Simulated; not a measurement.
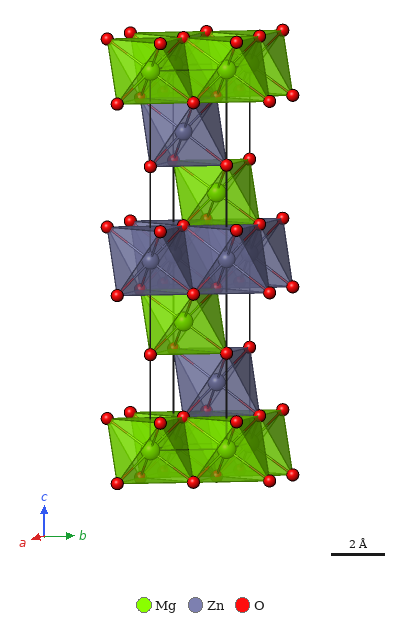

Fig. 1: The structure as given in the input (polyhedral view of the cell 3 times as large as that of the calculation, set on its symmetry axes, seen at an oblique angle; polyhedra are completed across the faces of the cell). An atom can appear more than once, as a periodic image.

# Single-point calculation of MgZnO$_{2}$

The run: single-point calculation of MgZnO$_{2}$ (4 atoms in the cell). Method and program: DFT, PBE, plane waves, PAW, no spin polarisation.

The structure was built on a prototype by a generator; it need not be a known phase. The geometry comes from this level: r2SCAN. Figures and captions count atoms from 1; the log counts them from 0 in places.

## Log
```
basis.fft_grid_basis auto: the FFT boxes are laid along the combinations [[1, -1, 0], [0, 1, 0], [0, -1, 1]] of the cell's own vectors, 3.001, 5.174 and 3.001 Å long. The dense box has 24×36×24 points. Along the cell's own vectors, as sized, it would have 36×36×36, 2.25 times as many. Of the 12 symmetry operations that the crystal satisfies within crystal.symmetry.tolerance (time reversal apart; of a slab, those that keep its plane) the dense box along the cell's own vectors carries 12, and the one as laid loses 8 of those. basis.fft_grid_basis: typed keeps the cell's own vectors: state it where this run's energies or levels are differenced outside the engine with another run's, or held beside a run that keeps those vectors. Those combinations have planes normal to reciprocal vector 3, as the cell's own vectors have. Each planar average written beside output.write_density, output.write_potential has a row for each plane of the box: 24. The volumetric files lie along those combinations, not along the cell's own vectors: a cube or XSF file states them, and fields.json those of NumPy files.
scf.n_extra_bands = 5 over 17 filled bands (N_el = 34.0): the run solves 22 bands
Engine: dft, aarch64-unknown-linux-gnu
Pseudopotentials: kind: paw
Pseudopotential: Mg, paw, valence charge 10, recommended cutoff 420 eV (normal), Mg.paw
Pseudopotential: Zn, paw, valence charge 12, recommended cutoff 420 eV (normal), Zn.paw
Pseudopotential: O, paw, valence charge 6, recommended cutoff 420 eV (normal), O.paw
Functional definition: PBE
  parameter kappa = 0.804
  parameter beta = 0.06672455060314922
  exchange = pbe_x(kappa = kappa, mu = beta*pi^2/3)
  correlation = pbe_c(beta = beta)
Crystal: 4 atoms, lattice volume = 38.014 Å³
Basis set: ecut = 420 eV, 707 PW (Γ), FFT grids on a1−a2, a2, −a2+a3, exchange–correlation on 48×72×48 points (8 copies of the dense FFT grid, shifted against one another)
Bands: 22, of which v1, the nominal top of the filled ones, is band 17 counted from 1 (16 counted from 0)
Symmetry: 12 space group operations
Space group: R-3m (ITA 166), of the structure as read, at distance tolerance 3.4e-5 Å
k-points: 32 of 216
Non-local potential: Mg, projectors of the file, l = 0: 3, l = 1: 2, l = 2: 1
Non-local potential: Zn, projectors of the file, l = 0: 2, l = 1: 2, l = 2: 3, l = 3: 1
Non-local potential: O, projectors of the file, l = 0: 2, l = 1: 2, l = 2: 1
PAW form: soft (Blöchl's): semilocal exchange-correlation on the pseudo side does not see the compensation charge
PAW one-centre angular grid: Mg, 110 points (default); XC on 64 Gauss nodes
PAW one-centre angular grid: Zn, 590 points (default); XC on 64 Gauss nodes
PAW one-centre angular grid: O, 110 points (default); XC on 64 Gauss nodes
Initial density: superposition of atomic densities (neutral atoms: chi_scale 0, normalization atom), corrected by the library's trained network
Initial wavefunctions: pseudopotential atomic-orbital guess
Functional: x = pbe(κ = 0.804, μ = 0.2195149727645171), c = pbe(β = 0.06672455060314922)
SCF iter   1: F=—  HF=-6380.660488 eV  |F-HF|=—  |Δ(HF+E_count)|=         —  Δρ=8.67e-4  dr2=1.50e-4  ethr=1.77e-3  ⟨swp⟩=4.9  Hψ=2985  notcnv=0  defer=93
preconditioner: auto → none  [insulator: Δε(μ)=2.674 eV  Ē_g=15.158 eV  n_scr=16 (ndim 8)  ℏωp=30.7 eV  f_vac=0.000  ε∞_Penn≈5.1]
SCF iter   2: F=—  HF=-6380.660618 eV  |F-HF|=—  |Δ(HF+E_count)|=   1.31e-4  Δρ=5.67e-4  dr2=4.78e-5  ethr=4.42e-7  ⟨swp⟩=2.2  Hψ=1573  notcnv=0  defer=96
SCF iter   3: F=—  HF=-6380.660649 eV  |F-HF|=—  |Δ(HF+E_count)|=   3.04e-5  Δρ=2.52e-4  dr2=8.64e-6  ethr=1.41e-7  ⟨swp⟩=2.2  Hψ=1037  notcnv=0  defer=74
SCF iter   4: F=—  HF=-6380.660681 eV  |F-HF|=—  |Δ(HF+E_count)|=   3.23e-5  Δρ=1.06e-4  dr2=1.50e-6  ethr=2.54e-8  ⟨swp⟩=2.0  Hψ=1216  notcnv=0  defer=89
SCF iter   5: F=—  HF=-6380.660684 eV  |F-HF|=—  |Δ(HF+E_count)|=   2.47e-6  Δρ=3.46e-5  dr2=1.67e-7  ethr=4.43e-9  ⟨swp⟩=2.0  Hψ=1024  notcnv=0  defer=94
SCF iter   6: F=-6380.660684 eV  HF=-6380.660684 eV  |F-HF|=4.20e-8  |Δ(HF+E_count)|=   4.04e-8  Δρ=1.30e-5  dr2=2.24e-8  ethr=2.94e-10  ⟨swp⟩=12.8  Hψ=5276  notcnv=0
SCF 1 converged in 6 iterations: F = -6380.660684 eV  dr2 = 2.24e-8
  greatest PAW one-centre occupation: 1.000 electrons in one spin orbital (limit 2), on the Mg atom at site 0 (counted from 0), in its partial waves of l = 0
```

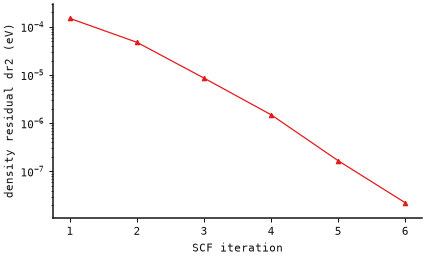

Fig. 2: Convergence of the self-consistent field: density residual dr2 against the SCF iteration. The residual falls at every step.

```
SCF converged after 6 iterations
Free energy (F): -6380.660684 eV
Harris-Foulkes:  -6380.660684 eV  (|F-HF|=4.20e-8)
Internal energy: -6380.660684 eV  (E = F + TS)
E sigma→0 (E₀):  -6380.660684 eV
Fermi energy:    9.238946 eV
--- Per-component energies (eV) ---
  E_band       = -208.980892
  E_kinetic    = 563.052702
  E_local      = -3309.491840  (includes V_loc(G=0)·N_el)
  E_nonlocal   = 812.762707
  E_hartree    = 1255.787368
  E_xc         = -315.530692
  E_vxc        = -280.338988  (∫ρ·V_xc dr)
  E_paw        = -2442.754253  (= ΣΔE_a)
  E_vpaw       = -506.545673  (= ΣTr[D̂ρ^β])
  E_aug_tail   = 0.004566  (compensation charges beyond the density's cutoff)
  E_ewald      = -2944.491241
  E_smearing   = -0.000000  (= −TS)
  E_closure    = 0.000000  (closes the sum)
  Σ components = -6380.660684   (vs F -6380.660684, Δ=0.00e0)
--- Forces (eV/Å), atoms counted from 1 ---
  atom   1  Mg     0.00000000    -0.00000000    -0.00000000
  atom   2  Zn     0.00000000    -0.00000000    -0.00000000
  atom   3  O      0.00000000     0.00000000     0.12113325
  atom   4  O     -0.00000000    -0.00000000    -0.12113325
  max |Σ_I F_I| component: 1.16e-18 eV/Å
--- Stress (GPa, compression-positive) ---
        6.910789       0.000000       0.000000
        0.000000       6.910789      -0.000000
       -0.000000      -0.000000       6.481495
  P = ⅓ Tr σ = 6.7677 GPa (67.677 kbar)
--- Band table (eV; the first three rows and the last of 32) ---
  k-point 0: bands = ["-63.5980", "-30.3696", "-30.3286", "-30.3286", "-8.7502", "-7.3734", "2.9398", "4.3508", "4.3508", "5.0305", "5.0305", "5.6099", "8.5104", "8.5104", "8.5269", "8.9126", "8.9126", "11.9169", "15.8483", "20.6180", "23.5743", "23.5743"]
  k-point 1: bands = ["-63.5967", "-30.3666", "-30.3437", "-30.3320", "-8.4779", "-7.3082", "3.3376", "4.2900", "4.4311", "4.8712", "4.9852", "5.5686", "7.2365", "7.6294", "8.3162", "8.7905", "8.8228", "13.4519", "17.1084", "20.2377", "21.5439", "23.1574"]
  k-point 2: bands = ["-63.5941", "-30.3738", "-30.3604", "-30.3387", "-7.8445", "-7.1976", "3.8557", "4.0269", "4.4424", "4.6196", "5.1103", "5.5242", "5.8757", "6.6429", "7.7885", "8.4717", "8.6614", "15.4872", "18.2552", "19.4456", "20.5783", "21.2395"]
  k-point 31: bands = ["-63.5980", "-30.3698", "-30.3286", "-30.3286", "-8.1245", "-8.1242", "3.9578", "4.3849", "4.3849", "5.0355", "5.0355", "5.9677", "6.1946", "8.1403", "8.1403", "9.2389", "9.2389", "14.2261", "15.1451", "21.3844", "21.7933", "23.9762"]
```

## File rho_z.tsv
```
# z_ang	rho[e/angstrom^3]
# format = dft-planar-average/11
# lattice	1.500345039	0.866224612	4.874965530
# lattice	-1.500345039	0.866224612	4.874965530
# lattice	0.000000000	-1.732449225	4.874965530
# sites	4
# site	12	1.500345039	0.866224612	4.874965530
# site	30	0.000000000	0.000000000	7.312448295
# site	8	0.000000000	0.000000000	3.689190213
# site	8	0.000000000	0.000000000	10.935706377
0.000000	1.153073e0
0.215569	1.097571e0
0.431138	9.611733e-1
0.646706	8.110001e-1
0.862275	7.046826e-1
1.077844	6.601205e-1
1.293413	6.605130e-1
1.508982	6.859096e-1
1.724550	7.422027e-1
1.940119	8.599416e-1
2.155688	1.050991e0
2.371257	1.251890e0
2.586826	1.340667e0
2.802395	1.251890e0
3.017963	1.050991e0
3.233532	8.599416e-1
3.449101	7.422027e-1
3.664670	6.859096e-1
3.880239	6.605130e-1
4.095807	6.601205e-1
4.311376	7.046826e-1
4.526945	8.110001e-1
4.742514	9.611733e-1
4.958083	1.097571e0
```

## File v_z.tsv
```
# z_ang	v_es[eV]	v_tot[eV]
# format = dft-planar-average/11
# xc	pbe
# density_cutoff_ev	1680
# datasets	Mg=:simpson_from_first_knot:soft	Zn=:simpson_from_first_knot:soft	O=:simpson_from_first_knot:soft
# lattice	1.500345039	0.866224612	4.874965530
# lattice	-1.500345039	0.866224612	4.874965530
# lattice	0.000000000	-1.732449225	4.874965530
# sites	4
# site	12	1.500345039	0.866224612	4.874965530
# site	30	0.000000000	0.000000000	7.312448295
# site	8	0.000000000	0.000000000	3.689190213
# site	8	0.000000000	0.000000000	10.935706377
0.000000	4.005331e0	-6.778762e0
0.215569	3.857462e0	-6.933083e0
0.431138	3.697732e0	-7.119478e0
0.646706	3.716071e0	-7.140925e0
0.862275	3.702708e0	-7.192741e0
1.077844	3.596940e0	-7.365975e0
1.293413	3.474923e0	-7.635927e0
1.508982	3.418178e0	-7.942290e0
1.724550	3.494791e0	-8.188181e0
1.940119	3.730641e0	-8.263934e0
2.155688	4.123535e0	-8.091479e0
2.371257	4.626060e0	-7.706222e0
2.586826	4.880135e0	-7.488343e0
2.802395	4.626060e0	-7.706222e0
3.017963	4.123535e0	-8.091479e0
3.233532	3.730641e0	-8.263934e0
3.449101	3.494791e0	-8.188181e0
3.664670	3.418178e0	-7.942290e0
3.880239	3.474923e0	-7.635927e0
4.095807	3.596940e0	-7.365975e0
4.311376	3.702708e0	-7.192741e0
4.526945	3.716071e0	-7.140925e0
4.742514	3.697732e0	-7.119478e0
4.958083	3.857462e0	-6.933083e0
```

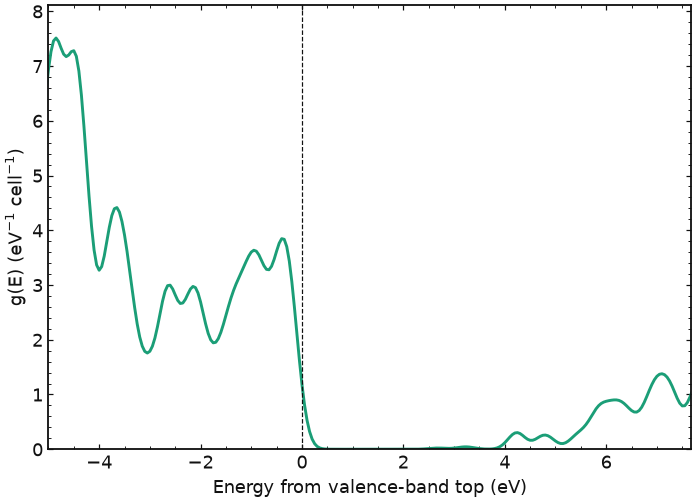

Fig. 3: Density of states (the curve is built from the levels of the k mesh with Gaussians 0.4 eV wide, which also blur the band edges), with energies from the valence-band top. There is a gap of 2.68 eV on the k-point mesh. Small ripples come from the finite k-point mesh.

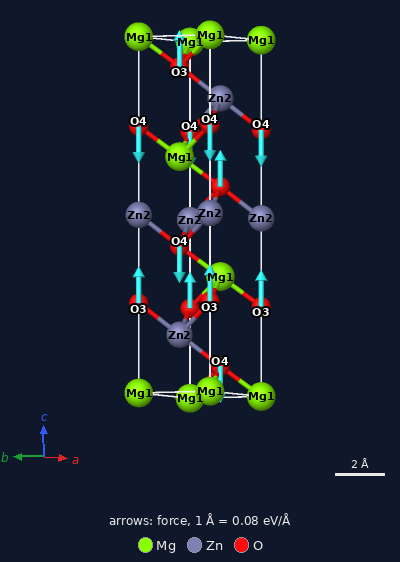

Fig. 4: Forces on the atoms as teal arrows (ball-and-stick view of the cell 3 times as large as that of the calculation, set on its symmetry axes, seen at an oblique angle; atoms are numbered from 1 in the order of the input). The largest act on O3, O4 (0.12 eV/Å). The geometry is not a stationary point of this energy.

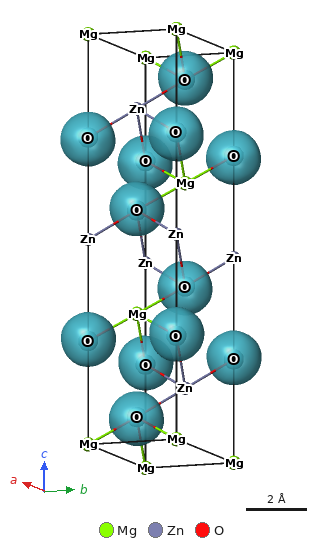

Fig. 5: Isosurface of the electron localisation function at 0.65 (cyan), seen at an oblique angle. Only the valence region is drawn (cores and ρ < 0.01 e/Å³ removed). Sticks mark near contacts. The outline is the cell set on symmetry axes. Values along the shortest contacts: Mg–O (2.10 Å): the ELF is about 0.30 at the midpoint, which marks a largely ionic contact. Zn–O (2.14 Å): the ELF is about 0.20 at the midpoint. Core electrons are frozen (PAW), so the fields are smoothed inside the atomic spheres.

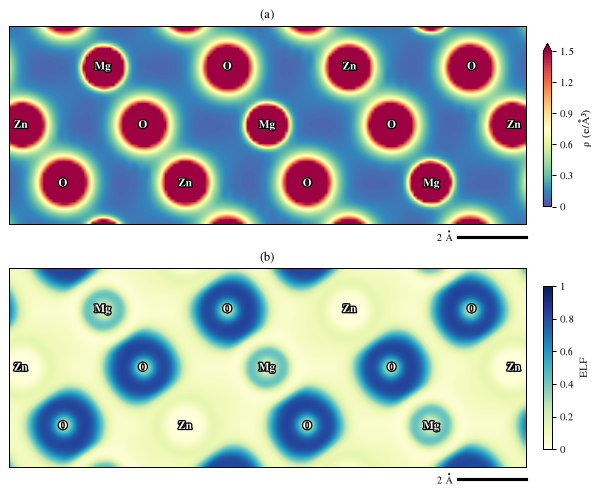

Fig. 6: (a) valence electron density; (b) electron localisation function on the (110) plane of the conventional cell. Atoms in the plane: Mg, Zn and O. Mg–O (2.10 Å): ρ at the midpoint is about 0.33 e/Å³; the ELF is about 0.30 at the midpoint, as expected for ionic bonding with no shared pair. Zn–O (2.14 Å): ρ is about 0.42 e/Å³ halfway; the ELF is about 0.20 at the midpoint. Away from the nuclei the density in this plane falls to 0.07 e/Å³ at its lowest.

This output came from the following input.

## The input
```yaml
crystal:
  lattice:
    - [1.5003450392, 0.8662246123, 4.8749655303]
    - [-1.5003450392, 0.8662246123, 4.8749655303]
    - [0.0, -1.7324492245, 4.8749655303]
  atoms:
    - { symbol: Mg, position: [1.0, 0.0, 0.0] }
    - { symbol: Zn, position: [0.5, 0.5, 0.5] }
    - { symbol: O, position: [0.2522541059, 0.2522541059, 0.2522541059] }
    - { symbol: O, position: [0.7477458941, 0.7477458941, 0.7477458941] }
kpoints:
  mp_grid: { grid: [6, 6, 6] }
hamiltonian:
  xc: pbe
scf:
  occupations: { method: fixed }
  n_extra_bands: 5
output:
  forces: true
  stress: true
  eigenvalues: true
  write_density: true
  write_potential: true
  elf: true
  volumetric_format: npy
```

Run as:
```bash
dft run input.yaml --threads 4 --pin off --max-ram 3686MiB --backend cpu --events-out ev --progress --plain --runs-dir out
```

## Results in brief

```json
{"quantity": "outcome", "value": "converged"}
{"quantity": "space group (tolerance 0.01 Å)", "value": "R-3m (166)"}
{"quantity": "electrons treated", "value": "34"}
{"quantity": "free energy", "value": "−6380.6607 eV"}
{"quantity": "Fermi energy", "value": "9.239 eV"}
{"quantity": "gap on the k-point mesh", "value": "2.68 eV"}
{"quantity": "pressure", "value": "6.77 GPa"}
{"quantity": "largest force (length of the vector)", "value": "0.121 eV/Å"}
{"quantity": "hardware", "value": "4 threads of Arm Neoverse V1, 112 GiB of memory available, shared host"}
{"quantity": "wall time", "value": "0.84 s (CPU time 2.7 s)"}
{"quantity": "peak memory", "value": "0.33 GiB"}
```

## Notes

The cell is under a pressure of 6.8 GPa at this level, so it is not at its equilibrium volume.
